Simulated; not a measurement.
**Sn: a changed input and its effect**

System: Sn (P6₃/mmc, 2 atoms in the cell).
Method of the first run: DFT, PBE, all-electron PAW with datasets made for the crystal, scalar-relativistic, no spin polarisation.

Text and figures count atoms from 1; the logs count them from 0 in places.

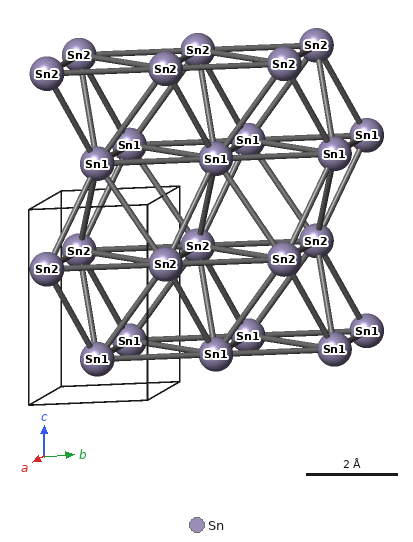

Figure 1. The structure as given in the input (ball-and-stick view of the cell of the calculation, repeated 2 × 3 × 2, seen slightly off an axis; atoms are numbered from 1 in the order of the input). Near neighbours in the crystal (not all of them lie inside the picture): Sn has 12 Sn at 2.69 to 2.71 Å.

**Input, the first run**
```yaml
crystal:
  lattice:
    - [2.7069177021, 0.0, 0.0]
    - [-1.353458851, 2.344259496, 0.0]
    - [0.0, 0.0, 4.3692007876]
  atoms:
    - { symbol: Sn, position: [0.3333333333, 0.6666666667, 0.25] }
    - { symbol: Sn, position: [0.6666666667, 0.3333333333, 0.75] }
kpoints:
  mp_grid: { grid: [13, 13, 7] }
scf:
  occupations: { method: fermi_dirac, width: 0.05 }
hamiltonian:
  xc: pbe
  pseudopotentials: { kind: all_electron, datasets: crystal }
output:
  forces: true
  stress: true
  eigenvalues: true
```

Command:
```bash
dft run input.yaml --threads 1 --pin off --max-ram 2048MiB --backend cpu --events-out ev --progress --plain --runs-dir out
```

Hardware: 1 thread of Intel Xeon @ 2.50GHz (Skylake/Cascade Lake), 64 GiB of memory available, shared host.

**Output, shortened to warnings, some set-up lines, iterations and results (the first run)**
```
Basis set: ecut = 300 eV, 313 PW (Γ), exchange–correlation on 32×32×50 points (8 copies of the dense FFT grid, shifted against one another)
Symmetry: 24 space group operations
k-points: 84 of 1183
Initial density: superposition of atomic densities (neutral atoms: chi_scale 0, normalization atom)
[...]
SCF iter   1: F=—  HF=-336171.186714 eV  |F-HF|=—  |Δ(HF+E_count)|=         —  Δρ=3.00e-2  dr2=2.19e-1  ethr=7.55e-4  ⟨swp⟩=3.9  Hψ=9624  notcnv=0
SCF iter   2: F=—  HF=-336171.117865 eV  |F-HF|=—  |Δ(HF+E_count)|=   6.88e-2  Δρ=1.52e-2  dr2=5.52e-2  ethr=7.55e-4  ⟨swp⟩=2.5  Hψ=3418  notcnv=0  defer=6
SCF iter   3: F=—  HF=-336171.084548 eV  |F-HF|=—  |Δ(HF+E_count)|=   3.33e-2  Δρ=7.56e-4  dr2=6.14e-5  ethr=1.96e-7  ⟨swp⟩=3.1  Hψ=8433  notcnv=0  defer=1
SCF iter   4: F=—  HF=-336171.084615 eV  |F-HF|=—  |Δ(HF+E_count)|=   6.70e-5  Δρ=3.34e-4  dr2=1.64e-5  ethr=1.96e-7  ⟨swp⟩=3.0  Hψ=3235  notcnv=0
SCF iter   5: F=—  HF=-336171.084713 eV  |F-HF|=—  |Δ(HF+E_count)|=   9.77e-5  Δρ=2.77e-4  dr2=1.59e-5  ethr=5.87e-8  ⟨swp⟩=3.0  Hψ=5021  notcnv=0
SCF iter   6: F=—  HF=-336171.084694 eV  |F-HF|=—  |Δ(HF+E_count)|=   1.92e-5  Δρ=4.11e-5  dr2=1.71e-7  ethr=5.67e-8  ⟨swp⟩=3.0  Hψ=4057  notcnv=0
SCF iter   7: F=-336171.084695 eV  HF=-336171.084695 eV  |F-HF|=5.18e-9  |Δ(HF+E_count)|=   1.63e-6  Δρ=5.71e-6  dr2=5.04e-9  ethr=6.12e-10  ⟨swp⟩=3.0  Hψ=3802  notcnv=0
SCF 1 converged in 7 iterations: F = -336171.084686 eV  dr2 = 5.04e-9
  Residual-converged pass: ⟨swp⟩=3.0  Hψ=2799  notcnv=0  max |occ|·‖R‖ = 5.2e-6 eV (tolerance 5.3e-6 eV)  dr2=5.63e-9  dr2_onsite=1.10e-8  max |Δocc| = 1.2e-10
SCF converged after 7 iterations
Free energy (F): -336171.084686 eV
Harris-Foulkes:  -336171.084686 eV  (|F-HF|=5.18e-9)
Internal energy: -336171.081999 eV  (E = F + TS)
E sigma→0 (E₀):  -336171.083343 eV
Entropy (-TS):   -0.002687 eV (-1.343 meV/atom)
Past the cutoff: the bands carry plane waves up to 1.75 times it, of which those up to 1.5 times it add -0.000227 eV an atom, each by itself; the spheres take 0.000312 eV an atom off the energy for waves past 1.75 times it
By the cutoff:   a pressure is off by up to 0.009 GPa (1.2 times the spheres' own share and the shells' term, over an atom's volume, and 0.004 GPa: a bound that held against runs at twice the plane waves)
Past the cutoffs: a stress includes 0.0034 GPa for waves and charges beyond them, in addition to the slope of what the spheres take
In the spheres:  the bands' charges fall short by 3.1e-7 e at most (sound up to 1e-3), those of shells solved beside the bands by 1.1e-8 e (sound up to 5e-4)
Fermi energy:    31.132014 eV
--- Per-component energies (eV) ---
  E_band       = 349.716164
  E_kinetic    = 269.124594
  E_local      = -4009.027449  (includes V_loc(G=0)·N_el)
  E_nonlocal   = 388.519154
  E_hartree    = 2258.870692
  E_xc         = -142.769883
  E_vxc        = -176.000822  (∫ρ·V_xc dr)
  E_paw        = -342426.086876  (= ΣΔE_a)
  E_vpaw       = -16509.922173  (= ΣTr[D̂ρ^β])
  E_ewald      = -8378.987317
  E_smearing   = -0.002687  (= −TS)
  E_closure    = 15869.275086  (closes the sum)
  Σ components = -336171.084686   (vs F -336171.084686, Δ=0.00e0)
  The terms above E_closure are by the made datasets' own strengths, without shells solved beside the bands.
--- Forces (eV/Å), atoms counted from 1 ---
  atom   1  Sn    -0.00000000    -0.00000000     0.00000000
  atom   2  Sn     0.00000000     0.00000000     0.00000000
  max |Σ_I F_I| component: 1.11e-16 eV/Å
--- Stress (GPa, compression-positive) ---
      172.642365      -0.000000       0.000000
        0.000000     172.642365       0.000000
        0.000000       0.000000     173.331657
  P = ⅓ Tr σ = 172.8721 GPa (1728.721 kbar)
  It holds what live shells' own plane waves past their cutoff add
```

For the second run the input was changed thus:
```diff
-    - { symbol: Sn, position: [0.3333333333, 0.6666666667, 0.25] }
-    - { symbol: Sn, position: [0.6666666667, 0.3333333333, 0.75] }
+    - { symbol: Sn, position: [0.3333333333, 0.6666666667, 0.25], spin: 1.0 }
+    - { symbol: Sn, position: [0.6666666667, 0.3333333333, 0.75], spin: 2.0 }
+  convergence: { dr2_threshold: 1.0e-09 }
+  dispersion: d3bjatm
+magnetization:
+  spin_polarized: true
```

How does the second run compare with the first run?

The total energies belong to different models, so their difference says nothing on which is more stable or more accurate. The pressure goes from 172.87 to 165.19 GPa. With spin allowed, the absolute moment of the cell comes to 0.00 μB. The SCF takes 9 iterations against 7. On the same kind of shared host the second run took about 4 times as long. The two runs start from different initial densities, which also moves the count.

**Output, shortened to warnings, some set-up lines, iterations and results (the second run)**
```
WARN: the starting moments were not kept: the SCF closed with an absolute magnetisation of 2.1e-10 μB, where they sum to 3 μB in size (2 sites). That is at most 0.1 of that sum. Measured as dr2_m measures the in/out step, that magnetisation stands 7.4e-21 eV from none, at or under the dr2_threshold of 1.0e-9 eV: it is no larger than a step whose dr2_m would equal this threshold. The system may …
Basis set: ecut = 300 eV, 313 PW (Γ), exchange–correlation on 32×32×50 points (8 copies of the dense FFT grid, shifted against one another)
Symmetry: 12 space group operations
k-points: 84 of 1183 (time reversal used)
Initial density: read from a saved state, or passed on in memory by an earlier SCF of this step, an earlier step, the calling program or the single point that the run made first
[...]
SCF iter   1: F=—  HF=-336172.523929 eV  |F-HF|=—  |Δ(HF+E_count)|=         —  Δρ=6.99e-3 (↑6.99e-3 ↓6.99e-3)  dr2=1.56e-2  dr2_m=1.02e-11  M=-0.000 μB ∫|m|=0.000 μB  …
SCF iter   2: F=—  HF=-336172.507944 eV  |F-HF|=—  |Δ(HF+E_count)|=   1.60e-2  Δρ=4.96e-3 (↑4.96e-3 ↓4.96e-3)  dr2=8.16e-3  dr2_m=5.92e-12  M=-0.000 μB ∫|m|=0.000 μB  …
SCF iter   3: F=—  HF=-336172.496239 eV  |F-HF|=—  |Δ(HF+E_count)|=   1.17e-2  Δρ=3.57e-4 (↑3.57e-4 ↓3.57e-4)  dr2=8.12e-5  dr2_m=9.26e-14  M=-0.000 μB ∫|m|=0.000 μB  …
SCF iter   4: F=—  HF=-336172.496308 eV  |F-HF|=—  |Δ(HF+E_count)|=   6.93e-5  Δρ=2.02e-4 (↑2.02e-4 ↓2.02e-4)  dr2=1.91e-5  dr2_m=1.33e-14  M=0.000 μB ∫|m|=0.000 μB  β_m=0.82 …
SCF iter   5: F=—  HF=-336172.496318 eV  |F-HF|=—  |Δ(HF+E_count)|=   9.83e-6  Δρ=1.84e-5 (↑1.84e-5 ↓1.84e-5)  dr2=1.99e-7  dr2_m=8.19e-16  M=0.000 μB ∫|m|=0.000 μB  β_m=0.91 …
SCF iter   6: F=—  HF=-336172.496319 eV  |F-HF|=—  |Δ(HF+E_count)|=   6.90e-7  Δρ=2.95e-6 (↑2.95e-6 ↓2.95e-6)  dr2=8.79e-9  dr2_m=1.27e-17  M=0.000 μB ∫|m|=0.000 μB  β_m=0.91 …
SCF iter   7: F=—  HF=-336172.496319 eV  |F-HF|=—  |Δ(HF+E_count)|=   9.20e-9  Δρ=9.82e-7 (↑9.82e-7 ↓9.82e-7)  dr2=2.70e-9  dr2_m=4.17e-19  M=0.000 μB ∫|m|=0.000 μB  β_m=0.82 …
SCF iter   8: F=—  HF=-336172.496319 eV  |F-HF|=—  |Δ(HF+E_count)|=  9.90e-10  Δρ=5.99e-7 (↑5.99e-7 ↓5.99e-7)  dr2=1.68e-9  dr2_m=1.07e-19  M=0.000 μB ∫|m|=0.000 μB  β_m=0.67 …
SCF iter   9: F=-336172.496319 eV  HF=-336172.496319 eV  |F-HF|=0.00e0  |Δ(HF+E_count)|=  9.31e-10  Δρ=9.44e-8 (↑9.44e-8 ↓9.44e-8)  dr2=2.84e-11  dr2_m=3.84e-20  M=0.000 μB …
SCF 1 converged in 9 iterations: F = -336172.496309 eV  dr2 = 2.84e-11
  Residual-converged pass: ⟨swp⟩=2.0  Hψ=5304  notcnv=0  max |occ|·‖R‖ = 6.5e-7 eV (tolerance 6.7e-7 eV)  dr2=2.62e-11  dr2_m=3.84e-20  dr2_onsite=2.95e-11  max |Δocc| = 3.3e-11
SCF converged after 9 iterations
Magnetization: 0.0000 μB (14.0000 up, 14.0000 down)
Absolute magnetization: 0.0000 μB (∫|ρ↑−ρ↓|)
Spin contamination: 0.0383 ħ² per cell (⟨S²⟩ above its minimum at these occupations)
Per-site moments (μB) at R_I (Å): [(-1.7054985068951237e-11, 1.1080019285768492), (1.5609362012810923e-11, 1.1080019285768492)]
Free energy (F): -336172.496309 eV
Harris-Foulkes:  -336172.496309 eV  (|F-HF|=0.00e0)
Internal energy: -336172.493623 eV  (E = F + TS)
E sigma→0 (E₀):  -336172.494966 eV
Entropy (-TS):   -0.002687 eV (-1.343 meV/atom)
Past the cutoff: the bands carry plane waves up to 1.75 times it, of which those up to 1.5 times it add -0.000222 eV an atom, each by itself; the spheres take 0.000311 eV an atom off the energy for waves past 1.75 times it
By the cutoff:   a pressure is off by up to 0.008 GPa (1.2 times the spheres' own share and the shells' term, over an atom's volume, and 0.004 GPa: a bound that held against runs at twice the plane waves)
Past the cutoffs: a stress includes 0.0009 GPa for waves and charges beyond them, in addition to the slope of what the spheres take
In the spheres:  the bands' charges fall short by 2.8e-8 e at most (sound up to 1e-3)
Fermi energy:    31.132013 eV
--- Per-component energies (eV) ---
  E_band       = 349.714192
  E_kinetic    = 269.069748
  E_local      = -972.024466  (includes V_loc(G=0)·N_el)
  E_nonlocal   = 388.538707
  E_hartree    = 596.021096
  E_xc         = -142.393697
  E_vxc        = -170.622525  (∫ρ·V_xc dr)
  E_paw        = -339374.952710  (= ΣΔE_a)
  E_vpaw       = -6815.092306  (= ΣTr[D̂ρ^β])
  E_ewald      = -3393.143624
  E_disp       = -1.411607  (pairwise vdW)
  E_smearing   = -0.002687  (= −TS)
  E_closure    = 6457.802931  (closes the sum)
  Σ components = -336172.496309   (vs F -336172.496309, Δ=0.00e0)
  The terms above E_closure are by the made datasets' own strengths, without shells solved beside the bands.
--- Forces (eV/Å), atoms counted from 1 ---
  atom   1  Sn    -0.00000000    -0.00000000     0.00000000
  atom   2  Sn     0.00000000     0.00000000     0.00000000
  max |Σ_I F_I| component: 7.40e-17 eV/Å
--- Stress (GPa, compression-positive) ---
      164.964195      -0.000000       0.000000
       -0.000000     164.964195       0.000000
        0.000000       0.000000     165.637709
  P = ⅓ Tr σ = 165.1887 GPa (1651.887 kbar)
```

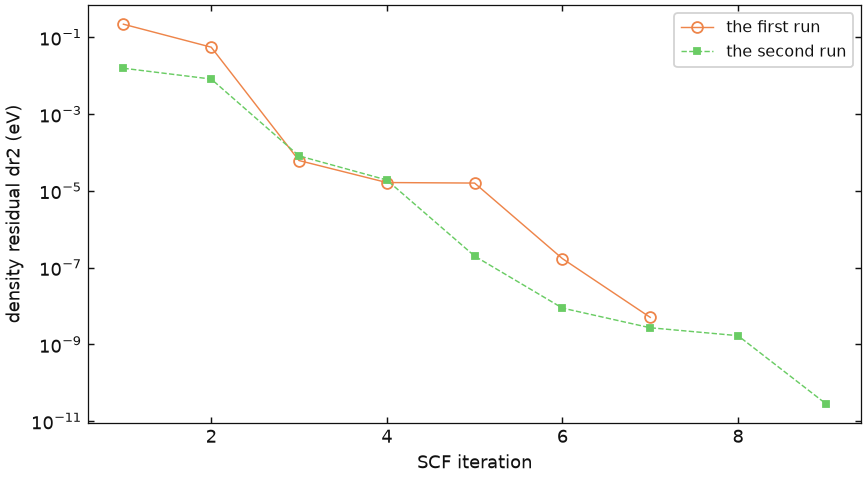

Figure 2. Convergence of the two runs: density residual dr2 against the SCF iteration. The first run takes 7 iterations in all, and the second run takes 9.

**The two runs side by side**

```tsv
quantity	the first run	the second run
outcome	converged	converged
free energy per atom (eV)	−168085.5423	−168086.2482
energy per atom, smearing taken to zero (eV)	−168085.5417	−168086.2475
pressure (GPa)	172.87	165.19
largest force (eV/Å)	0.000	0.000
SCF iterations	7	9
irreducible k-points	84	84
plane waves at Γ	313	313
net moment of the cell (μB)	–	0.00
absolute moment of the cell (μB)	–	0.00
wall time (shared host)	13 s	53 s
```

For the first run: The cell is under a pressure of 173 GPa at this level, so it is not at its volume of zero pressure. For the second run: Warnings: starting moments were lost or changed. The cell is under a pressure of 165 GPa at this level, so it is not at its volume of zero pressure.
